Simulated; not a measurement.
Given this structure:

```xyz
4
Lattice="4.0880 0.0000 0.0000 0.0000 4.0880 0.0000 0.0000 0.0000 4.0880" Properties=species:S:1:pos:R:3 pbc="T T T"
Lu    0.0000    0.0000    0.0000
Pd    0.0000    2.0440    2.0440
Pd    2.0440    2.0440    0.0000
Pd    2.0440    0.0000    2.0440
```

**Work out the structure from the coordinates.**

Formula: LuPd3. Space group: Pm-3m (No. 221). Lattice: primitive cubic. Among the common structure types it is Cu₃Au (L1₂) type. It has 4 atoms to the cell (1 Lu, 3 Pd). Lu is coordinated by twelve Pd in a cuboctahedral arrangement at 2.89 Å. Pd is coordinated by eight Pd and four Lu in a cuboctahedral arrangement (2.89 Å to Pd, 2.89 Å to Lu). The bonds build a three-dimensional framework.

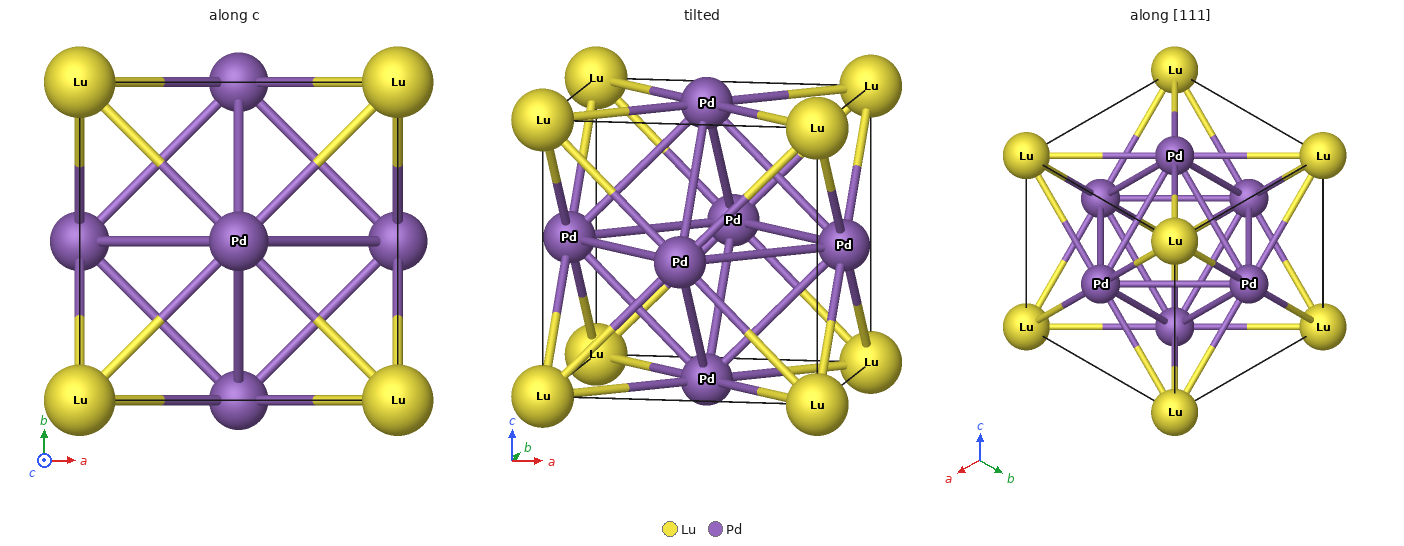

Ball-and-stick model, viewed along the c axis, slightly off an axis and along [111]. The wireframe shows the conventional unit cell. Colours: lutetium yellow, palladium purple.

Origin of the cell: a structure type known for this compound. Earlier steps of the study, as a rule a relaxation of our own, may have changed the cell and positions, so they can lie some per cent off the listed ones. A calculation with the program used it as input.

At this level of theory the run's own cell isn't at rest (stretched, at -12 GPa), so its distances can differ from those at equilibrium, the more so the softer the solid.

Cost: a run of the LDA single point behind this (4 atoms in its input) took 5.2 s on 2 threads of Arm Neoverse V2, with a peak memory of 0.4 GiB. Launch command: `dft run input.yaml --threads 2 --pin off --max-ram 2662MiB --backend cpu --events-out ev --progress --plain --runs-dir out`. The host was shared, and the program was a development build.
